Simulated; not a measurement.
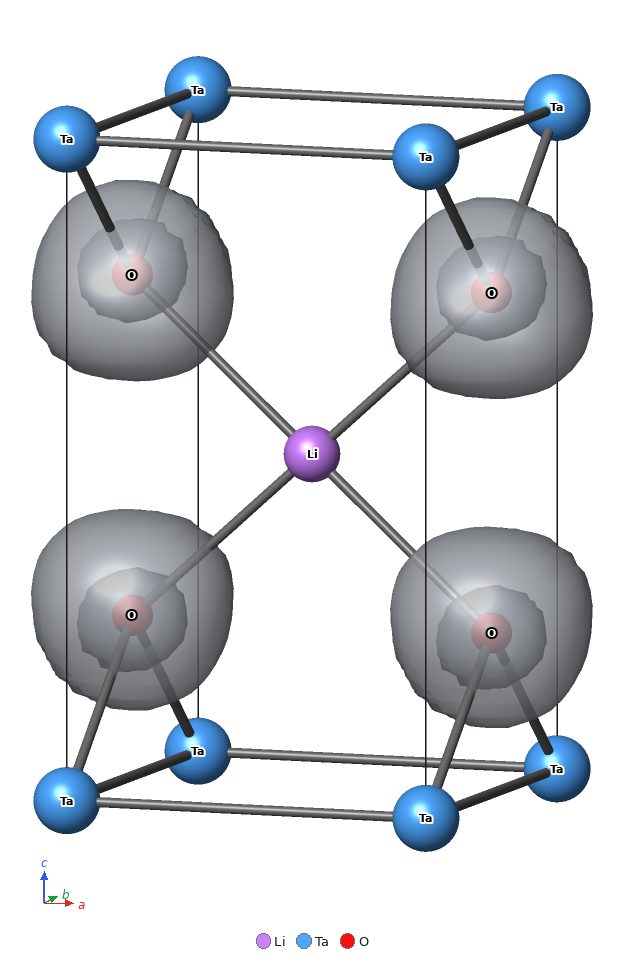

LiTaO2. Isosurface of the electron localisation function at 0.75 (grey), seen slightly off an axis. Only the valence region is drawn (cores and ρ < 0.01 e/Å³ removed). Sticks mark near contacts.

Space group Pmmm; a structure generated by program, which may or may not match a known phase.

Level of theory: DFT PBE, scalar-relativistic, plane waves, PAW.

```
Li Ta O
1.0
     3.05526    0.00000    0.00000
     0.00000    3.08791    0.00000
     0.00000    0.00000    5.34330
Li Ta O
1 1 2
Direct
  0.50000 0.50000 0.50000
  0.00000 0.00000 0.00000
  0.00000 0.50000 0.24269
  0.00000 0.50000 0.75731
```

Identify the bonds, lone pairs and shells in this picture.

Answer. The surface consists of two regions wrapped around O (the valence shell of each), counted in one cell of 4 atoms. Regions shared between cells count once.

Values along some short contacts:
Ta–O (2.02 Å): the ELF peaks at about 0.80 in the valence shell of O, 0.6 Å from its nucleus, and drops to about 0.20 between the two atoms: no shared electron pair shows on this line. Li–O (2.06 Å): the ELF peaks at about 0.85 in the valence shell of O, 0.6 Å from its nucleus, and is about 0.50 at the midpoint.

Which way does charge flow, and how much by Bader's partition?

Answer. Electrons move from Li and Ta towards O. Bader charges: Li +0.90, Ta +1.78 and O −1.34 e.

Metal or insulator at this level of theory?

Answer. It has no gap at the Fermi level in this calculation; for some compounds with open d or f shells that is a failure of the functional, or of the magnetic order tried, and not a property.

Time and hardware: the PBE single point behind this (4 atoms in its input) needed 2.8 min on one thread of Intel Xeon Platinum 8259CL (Skylake/Cascade Lake), with a peak memory of 0.93 GiB. Command: `dft run input.yaml --threads 1 --pin off --max-ram 2560MiB --backend cpu --events-out ev --progress --plain --runs-dir out`. The host was shared with other jobs. The program was a development build.
